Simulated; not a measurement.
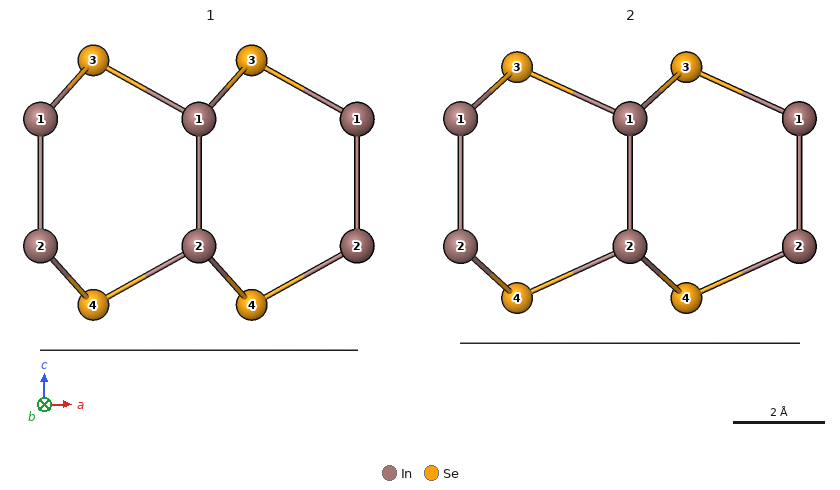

Two geometries of a slab of composition InSe: one is the relaxed structure, the other was perturbed away from it. The picture is a ball-and-stick view of the 2 × 2 repeat of the cell, outlined in the plane, without the vacuum, seen along the b axis.

The calculation used an electronic-structure code, DFT PBE+D3(BJ), scalar-relativistic, plane waves, PAW. (plane-wave cutoff 420 eV; k-point mesh 12 × 12 × 1; occupations gaussian; smearing width 0.02 eV; no spin polarisation)

### Which is the distorted one, and what does the distortion cost?

Structure 2 is the perturbed one. The sheet is strained in its plane (biaxially) by +7.0 %. The atoms are relaxed. It costs 61.7 meV per atom. In the plane the drawn cell goes a 8.054 → 8.618 Å (+7.0 %), b 8.054 → 8.618 Å (+7.0 %). The largest moves relative to the cell and the layer's centre, 0.15 Å, are those of Se3 and Se4. Se4 goes along the normal (+c). By element the largest moves are Se 0.15 Å, In 0.01 Å. Some distances before and after: In–Se 2.662 → 2.735 Å, In–In 2.795 → 2.816 Å. The space group stays P-6m2 (No. 187).

Wall-clock times with 4 atoms in the input, where recorded: PBE+D3(BJ) cell relaxation, 35 s on 2 threads of Intel Xeon Platinum 8488C (Sapphire Rapids); PBE+D3(BJ) relaxation, 2.4 min on 2 threads of Intel Xeon Platinum 8259CL (Skylake/Cascade Lake). The times give a sense of scale, and aren't a controlled comparison. The hosts were shared, and the program was a development build.
